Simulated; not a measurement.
**B₃N₂: a changed input and its effect**

System: B₃N₂ (R32, 5 atoms in the cell).
Method of run 1: DFT PBE, scalar-relativistic, plane waves, PAW, spin-polarised.

The structure was made by a generator, so it may or may not be a known phase. Text and figures count atoms from 1; the logs count them from 0 in places.

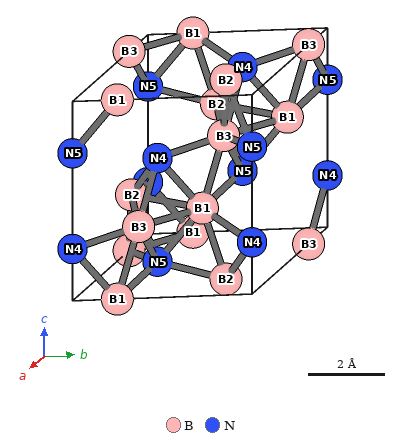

**Figure 1.** The structure (ball-and-stick view of the cell 3 times as large as that of the calculation, set on its symmetry axes, seen at an oblique angle; atoms are numbered from 1 in the order of the input). An atom can appear more than once, as a periodic image. Near neighbours in the periodic cell (some may lie outside the picture): B has 4 B at 2.05 to 2.07 Å and 4 N at 1.88 to 1.93 Å; N has 6 B at 1.88 to 1.93 Å.

## The input, run 1
```yaml
crystal:
  lattice:
    - [2.39417974, 1.38228032, 1.93338462]
    - [-2.39417974, 1.38228032, 1.93338462]
    - [0.0, -2.76456064, 1.93338462]
  atoms:
    - { symbol: B, position: [0.0, 0.25, 0.75] }
    - { symbol: B, position: [0.75, 0.0, 0.25] }
    - { symbol: B, position: [0.25, 0.75, 0.0] }
    - { symbol: "N", position: [0.25999999, 0.25999999, 0.25999999], spin: 1.0 }
    - { symbol: "N", position: [0.74000001, 0.74000001, 0.74000001], spin: 1.0 }
basis:
  ecutwfc: 420
kpoints:
  mp_grid: { grid: [6, 6, 6] }
hamiltonian:
  xc: pbe
scf:
  occupations: { method: gaussian, width: 0.1 }
  lower_state_search: "off"
output:
  forces: true
  stress: true
  eigenvalues: true
  populations: true
magnetization:
  spin_polarized: true
```

Launched with:
```bash
dft run input.yaml --threads 1 --pin off --max-ram 2560MiB --backend cpu --events-out ev --progress --plain --runs-dir out
```

Hardware: 1 thread of Intel Xeon @ 2.50GHz (Skylake/Cascade Lake), 189 GiB of memory available, shared host.

## Output, shortened to warnings, some set-up lines, iterations and results (run 1)
```
WARN: the starting moments were not kept: the SCF closed with an absolute magnetisation of 2.2e-6 μB, where they sum to 2 μB in size (2 sites). That is at most 0.1 of that sum. Measured as dr2_m measures the in/out step, that magnetisation stands 6.5e-13 eV from none, at or under the dr2_threshold of 1.0e-7 eV: it is no larger than a step whose dr2_m would equal this threshold. The system may …
Basis set: ecut = 420 eV, 745 PW (Γ), exchange–correlation on 48×48×48 points (8 copies of the dense FFT grid, shifted against one another)
Symmetry: 6 space group operations
k-points: 32 of 216 (time reversal used)
Initial density: superposition of atomic densities (chi_scale 0.1, normalization cell, long waves kept (reshape's long-wave potential 0.02 eV rms))
[...]
SCF iter   1: F=—  HF=-1227.113530 eV  |F-HF|=—  |Δ(HF+E_count)|=         —  Δρ=5.00e-2 (↑5.00e-2 ↓4.01e-2)  dr2=5.41e-1  dr2_m=5.72e-1  M=0.495 μB ∫|m|=0.533 μB  β_m=0.30  …
SCF iter   2: F=—  HF=-1227.245000 eV  |F-HF|=—  |Δ(HF+E_count)|=   1.31e-1  Δρ=3.61e-2 (↑3.61e-2 ↓3.40e-2)  dr2=2.68e-1  dr2_m=3.57e-1  M=0.393 μB ∫|m|=0.425 μB  β_m=0.30  …
SCF iter   3: F=—  HF=-1227.316285 eV  |F-HF|=—  |Δ(HF+E_count)|=   7.13e-2  Δρ=2.55e-2 (↑2.55e-2 ↓2.49e-2)  dr2=3.09e-2  dr2_m=2.15e-1  M=0.328 μB ∫|m|=0.352 μB  β_m=0.30  …
SCF iter   4: F=—  HF=-1227.380733 eV  |F-HF|=—  |Δ(HF+E_count)|=   6.44e-2  Δρ=1.96e-2 (↑1.93e-2 ↓1.96e-2)  dr2=1.74e-3  dr2_m=1.33e-1  M=0.271 μB ∫|m|=0.291 μB  β_m=0.30  …
SCF iter   5: F=—  HF=-1227.420026 eV  |F-HF|=—  |Δ(HF+E_count)|=   3.93e-2  Δρ=1.54e-2 (↑1.54e-2 ↓1.54e-2)  dr2=1.50e-4  dr2_m=8.31e-2  M=0.224 μB ∫|m|=0.241 μB  β_m=0.30  …
[... 8 lines ...]
SCF iter  14: F=-1227.483001 eV  HF=-1227.483001 eV  |F-HF|=9.04e-8  |Δ(HF+E_count)|=   1.68e-7  Δρ=1.67e-5 (↑1.67e-5 ↓1.56e-5)  dr2=1.73e-8  dr2_m=9.00e-8  M=0.001 μB …
SCF iter  15: F=-1227.483001 eV  HF=-1227.483001 eV  |F-HF|=7.50e-10  |Δ(HF+E_count)|=   2.44e-7  Δρ=1.46e-6 (↑1.17e-6 ↓1.46e-6)  dr2=7.90e-11  dr2_m=5.87e-10  M=0.000 μB …
SCF iter  16: F=-1227.483001 eV  HF=-1227.483001 eV  |F-HF|=4.05e-11  |Δ(HF+E_count)|=   1.15e-9  Δρ=3.11e-7 (↑3.11e-7 ↓2.65e-7)  dr2=5.83e-12  dr2_m=2.78e-11  M=-0.000 μB …
SCF iter  17: F=-1227.483001 eV  HF=-1227.483001 eV  |F-HF|=2.27e-12  |Δ(HF+E_count)|=  6.91e-11  Δρ=6.79e-8 (↑6.14e-8 ↓6.79e-8)  dr2=4.73e-13  dr2_m=1.25e-12  M=-0.000 μB …
SCF 1 converged in 17 iterations: F = -1227.483001 eV  dr2 = 4.73e-13
SCF converged after 17 iterations
Magnetization: -0.0000 μB (9.5000 up, 9.5000 down)
Absolute magnetization: 0.0000 μB (∫|ρ↑−ρ↓|, with the PAW one-centre terms)
Spin contamination: 0.0000 ħ² per cell (⟨S²⟩ above its minimum at these occupations)
Per-site moments (μB) at R_I (Å): [(-5.482362068878067e-8, 0.7744286393564341), (-5.482362075041641e-8, 0.7744286393564341), (-5.482362069038112e-8, 0.7744286393564341), (-7.808555915869614e-8, 0.7744286393564341), (-7.808555911369732e-8, 0.7744286393564341)]
Free energy (F): -1227.483001 eV
Harris-Foulkes:  -1227.483001 eV  (|F-HF|=2.27e-12)
Internal energy: -1227.470680 eV  (E = F + TS)
E sigma→0 (E₀):  -1227.476841 eV
Entropy (-TS):   -0.012322 eV (-2.464 meV/atom)
Fermi energy:    10.220164 eV
--- Per-component energies (eV) ---
  E_band       = 27.727092
  E_kinetic    = 379.573262
  E_local      = -389.139705  (includes V_loc(G=0)·N_el)
  E_nonlocal   = 126.979643
  E_hartree    = 105.266217
  E_xc         = -209.596652
  E_vxc        = -258.279348  (∫ρ·V_xc dr)
  E_paw        = -486.333325  (= ΣΔE_a)
  E_vpaw       = -41.939346  (= ΣTr[D̂ρ^β])
  E_aug_tail   = 0.000155  (compensation charges beyond the density's cutoff)
  E_ewald      = -754.220275
  E_smearing   = -0.012322  (= −TS)
  E_closure    = -0.000000  (closes the sum)
  Σ components = -1227.483001   (vs F -1227.483001, Δ=0.00e0)
--- Forces (eV/Å), atoms counted from 1 ---
  atom   1  B     -0.39273865     0.68024329     0.00000000
  atom   2  B     -0.39273865    -0.68024329    -0.00000000
  atom   3  B      0.78547730     0.00000000     0.00000000
  atom   4  N      0.00000000    -0.00000000    -1.34163346
  atom   5  N      0.00000000     0.00000000     1.34163346
  max |Σ_I F_I| component: 9.25e-16 eV/Å
--- Stress (GPa, compression-positive) ---
      -35.136246      -0.000000      -0.000000
       -0.000000     -35.136246      -0.000000
       -0.000000      -0.000000     -11.108788
  P = ⅓ Tr σ = -27.1271 GPa (-271.271 kbar)
--- Löwdin populations: 5 sites ---
  site symbol       q [e]    m [muB]
     0      B      2.8495    -0.0000
     1      B      2.8495    -0.0000
     2      B      2.8495    -0.0000
     3      N      5.1725    -0.0000
     4      N      5.1725    -0.0000
  spilling = 0.005604 (of n_electrons = 19.000000)
```

For run 2 the input was changed thus:
```diff
-    - { symbol: "N", position: [0.25999999, 0.25999999, 0.25999999], spin: 1.0 }
-    - { symbol: "N", position: [0.74000001, 0.74000001, 0.74000001], spin: 1.0 }
+    - { symbol: "N", position: [0.25999999, 0.25999999, 0.25999999] }
+    - { symbol: "N", position: [0.74000001, 0.74000001, 0.74000001] }
-  populations: true
-magnetization:
-  spin_polarized: true
```

Predict how the results change.

The energy is the same within 0.01 meV per atom. The SCF takes 6 iterations against 17. On the same kind of shared host run 2 took about 0.22 times as long. The two runs start from different initial densities, which also moves the count.

## Output, shortened to warnings, some set-up lines, iterations and results (run 2)
```
Basis set: ecut = 420 eV, 745 PW (Γ), exchange–correlation on 48×48×48 points (8 copies of the dense FFT grid, shifted against one another)
Symmetry: 6 space group operations
k-points: 32 of 216 (time reversal used)
Initial density: superposition of atomic densities (neutral atoms: chi_scale 0, normalization atom), corrected by the library's trained network
[...]
SCF iter   1: F=—  HF=-1227.537425 eV  |F-HF|=—  |Δ(HF+E_count)|=         —  Δρ=2.36e-2  dr2=2.32e-1  ethr=1.77e-3  ⟨swp⟩=4.4  Hψ=2474  notcnv=0
SCF iter   2: F=—  HF=-1227.502713 eV  |F-HF|=—  |Δ(HF+E_count)|=   3.47e-2  Δρ=1.36e-2  dr2=8.42e-2  ethr=1.22e-3  ⟨swp⟩=1.0  Hψ=736  notcnv=0
SCF iter   3: F=—  HF=-1227.483091 eV  |F-HF|=—  |Δ(HF+E_count)|=   1.96e-2  Δρ=1.08e-3  dr2=3.57e-4  ethr=4.43e-4  ⟨swp⟩=2.3  Hψ=790  notcnv=0
SCF iter   4: F=—  HF=-1227.483019 eV  |F-HF|=—  |Δ(HF+E_count)|=   7.17e-5  Δρ=4.77e-4  dr2=9.92e-5  ethr=1.88e-6  ⟨swp⟩=2.0  Hψ=715  notcnv=0
SCF iter   5: F=—  HF=-1227.483001 eV  |F-HF|=—  |Δ(HF+E_count)|=   1.81e-5  Δρ=6.77e-5  dr2=6.21e-7  ethr=5.22e-7  ⟨swp⟩=2.1  Hψ=680  notcnv=0
SCF iter   6: F=-1227.483001 eV  HF=-1227.483001 eV  |F-HF|=2.27e-8  |Δ(HF+E_count)|=   5.02e-7  Δρ=1.34e-5  dr2=2.22e-8  ethr=5.26e-10  ⟨swp⟩=7.4  Hψ=2212  notcnv=0
SCF 1 converged in 6 iterations: F = -1227.483001 eV  dr2 = 2.22e-8
SCF converged after 6 iterations
Free energy (F): -1227.483001 eV
Harris-Foulkes:  -1227.483001 eV  (|F-HF|=2.27e-8)
Internal energy: -1227.470680 eV  (E = F + TS)
E sigma→0 (E₀):  -1227.476841 eV
Entropy (-TS):   -0.012322 eV (-2.464 meV/atom)
Fermi energy:    10.220193 eV
--- Per-component energies (eV) ---
  E_band       = 27.727475
  E_kinetic    = 379.573363
  E_local      = -389.140018  (includes V_loc(G=0)·N_el)
  E_nonlocal   = 126.979538
  E_hartree    = 105.266570
  E_xc         = -209.596673
  E_vxc        = -258.279381  (∫ρ·V_xc dr)
  E_paw        = -486.333339  (= ΣΔE_a)
  E_vpaw       = -41.939308  (= ΣTr[D̂ρ^β])
  E_aug_tail   = 0.000155  (compensation charges beyond the density's cutoff)
  E_ewald      = -754.220275
  E_smearing   = -0.012322  (= −TS)
  E_closure    = 0.000000  (closes the sum)
  Σ components = -1227.483001   (vs F -1227.483001, Δ=0.00e0)
--- Forces (eV/Å), atoms counted from 1 ---
  atom   1  B     -0.39272754     0.68022405     0.00000000
  atom   2  B     -0.39272754    -0.68022405    -0.00000000
  atom   3  B      0.78545507     0.00000000     0.00000000
  atom   4  N      0.00000000    -0.00000000    -1.34162515
  atom   5  N      0.00000000     0.00000000     1.34162515
  max |Σ_I F_I| component: 1.33e-15 eV/Å
--- Stress (GPa, compression-positive) ---
      -35.136477      -0.000000      -0.000000
       -0.000000     -35.136477      -0.000000
       -0.000000      -0.000000     -11.108004
  P = ⅓ Tr σ = -27.1270 GPa (-271.270 kbar)
```

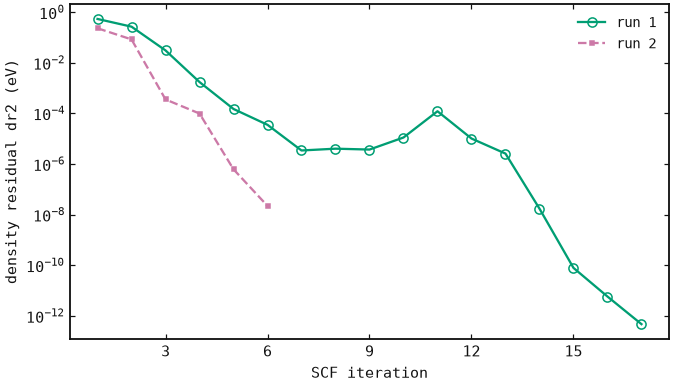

**Figure 2.** Convergence of the two runs: density residual dr2 against the SCF iteration. Run 1 takes 17 iterations in all, and run 2 takes 6.

## The two runs side by side

| quantity | run 1 | run 2 |
| --- | --- | --- |
| outcome | converged | converged |
| free energy per atom (eV) | −245.4966 | −245.4966 |
| energy per atom, smearing taken to zero (eV) | −245.4954 | −245.4954 |
| gap on the mesh (eV) | 0.00 | 0.00 |
| net moment of the cell (μB) | 0.00 | – |
| absolute moment of the cell (μB) | 0.00 | – |
| pressure (GPa) | −27.13 | −27.13 |
| largest force (eV/Å) | 1.342 | 1.342 |
| SCF iterations | 17 | 6 |
| irreducible k-points | 32 | 32 |
| plane waves at Γ | 745 | 745 |
| wall time (shared host) | 18 s | 3.9 s |

For run 1: Warnings: starting moments were lost or changed. For run 2: The cell holds an odd number of electrons but the run has no spin polarisation.
